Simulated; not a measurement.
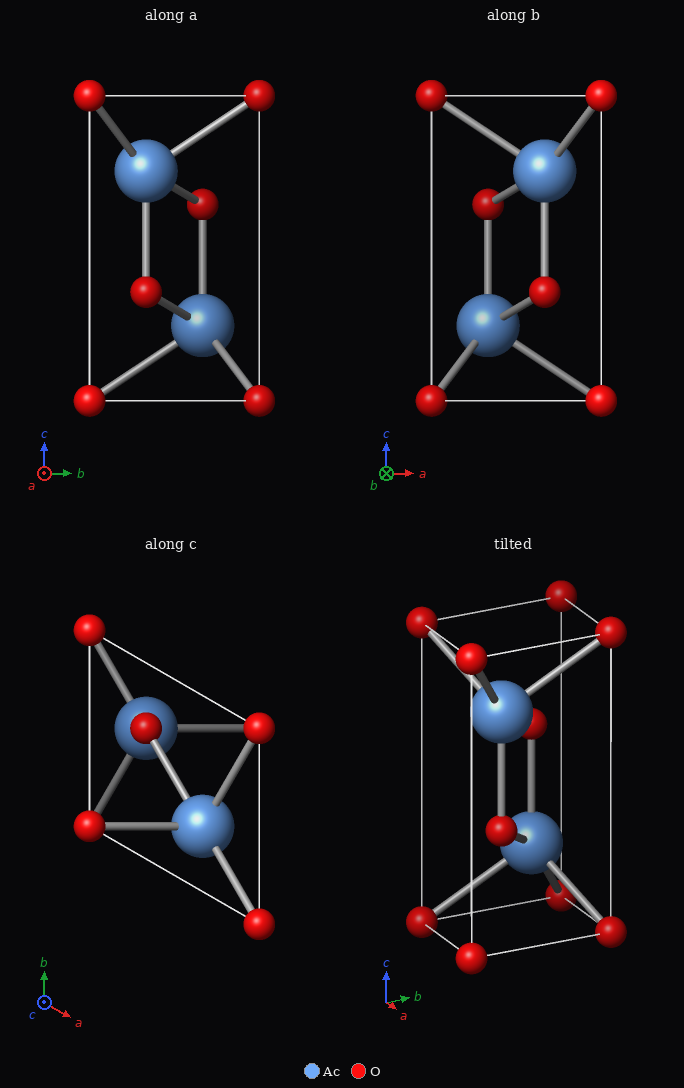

Shown here is a ball-and-stick view of the crystal, taken along the a axis, along the b axis, along the c axis and slightly off an axis. The parallelepiped is the conventional unit cell.

Lattice parameters: a = 4.100 Å, b = 4.100 Å, c = 6.382 Å, α = 90.00°, β = 90.00°, γ = 120.00°. Put a along x and b in the xy plane.

Reconstruct the structure as a POSCAR file, with free fractional coordinates to two decimals.

```
Ac O
1.0
     4.100    0.000    0.000
    -2.050    3.551    0.000
     0.000    0.000    6.382
Ac O
2 3
Direct
  0.3333 0.6667 0.25
  0.6667 0.3333 0.75
  0.00 0.00 0.00
  0.3333 0.6667 0.64
  0.6667 0.3333 0.36
```

The structure was taken from a structure type known for this compound. Earlier steps of the study, as a rule a relaxation of our own, may have changed the cell and positions, so they can lie some per cent off the listed ones. It was run through an electronic-structure code as a DFT input.

Run time: the PBE single point with spin-orbit coupling behind this (5 atoms in its input) took 39 s of wall time on 4 threads of AMD EPYC 7R43 (Zen 3), with a peak memory of 1.7 GiB. The host was shared with other jobs. The program was a development build.
